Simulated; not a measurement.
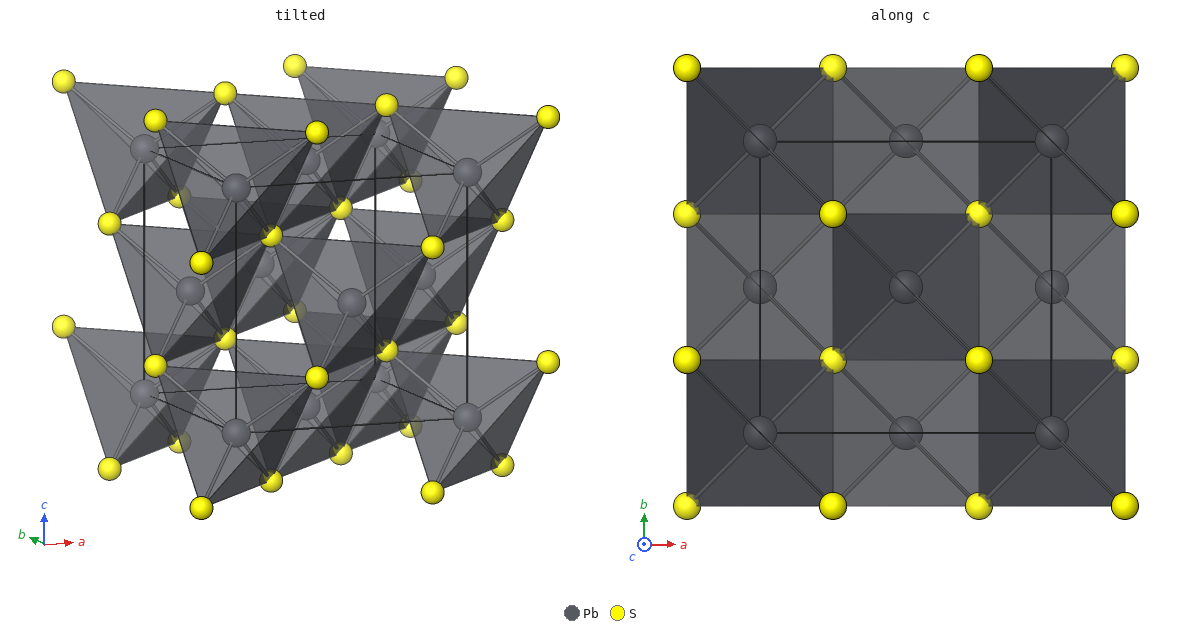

The image is a polyhedral drawing of a crystal, viewed slightly off an axis and along the c axis. Thin lines show the conventional unit cell, with boundary atoms drawn in all their periodic places. Some neighbours outside the box are added.

PbS, zinc blende (sphalerite type), space group F-43m (No. 216), a = 6.602 Å, b = 6.602 Å, c = 6.602 Å, α = 90.00°, β = 90.00°, γ = 90.00°. The initial geometry was a structure type filled with these elements by a generator (whether the compound takes this form wasn't checked). Earlier steps of the study may have refined or changed the cell and positions. It went into a calculation with the program.

This one geometry was computed with an electronic-structure code (DFT, plane waves, PAW) at six levels of theory: LDA, r2SCAN0, r2SCANh, PBE0, dielectric-dependent PBE0 (fraction 1/eps_inf of PBE) and r2SCAN. It was relaxed beforehand with r2SCAN.

### Which level gives the highest pressure at this volume, and what does that say about its equilibrium volume?

Highest: r2SCANh (-0.2 GPa), PBE0 (0.1 GPa), dielectric-dependent PBE0 (fraction 1/eps_inf of PBE) (0.3 GPa) and r2SCAN (0.0 GPa), which points to the largest equilibrium volume. Lowest, with the smallest volume: LDA (-2.2 GPa). Levels within 0.5 GPa of each other can't be told apart.

### How does the band gap change with the level of theory?

LDA: a gap of 0.61 eV, indirect; r2SCAN: a gap of 0.95 eV, indirect; r2SCANh: a gap of 1.37 eV, indirect; dielectric-dependent PBE0 (fraction 1/eps_inf of PBE): a gap of 1.44 eV, indirect; PBE0: a gap of 1.94 eV, indirect; r2SCAN0: a gap of 2.01 eV, indirect.

### Collect the results in a table.

| level | cutoff (eV) | k-mesh of the run's cell | gap (eV) | pressure (GPa) |
| --- | --- | --- | --- | --- |
| LDA | 420 | 6×6×6 | 0.61 | -2.2 |
| r2SCAN0 | 500 | 4×4×4 | 2.01 | -0.3 |
| r2SCANh | 500 | 4×4×4 | 1.37 | -0.2 |
| PBE0 | 420 | 4×4×4 | 1.94 | 0.1 |
| dielectric-dependent PBE0 (fraction 1/eps_inf of PBE) | 420 | 4×4×4 | 1.44 | 0.3 |
| r2SCAN | 500 | 6×6×6 | 0.95 | 0.0 |

Gaps are taken on the k-mesh or band path of each run.

Cost: 6 timed runs behind this (inputs of 2 atoms) took 1.6 to 45 s of wall time each (median 37 s), on 2 threads of Arm Neoverse V1. For example: LDA single point, 1.6 s; r2SCAN single point, 3.8 s; PBE0 single point, 32 s; r2SCANh single point, 43 s; r2SCAN0 single point, 45 s. Launch command: `dft run input.yaml --threads 2 --pin off --max-ram 2211MiB --backend cpu --events-out ev --progress --plain --runs-dir out`. The times give a sense of scale, and aren't a controlled comparison. The hosts were shared, so the times are rough. The program was a development build.
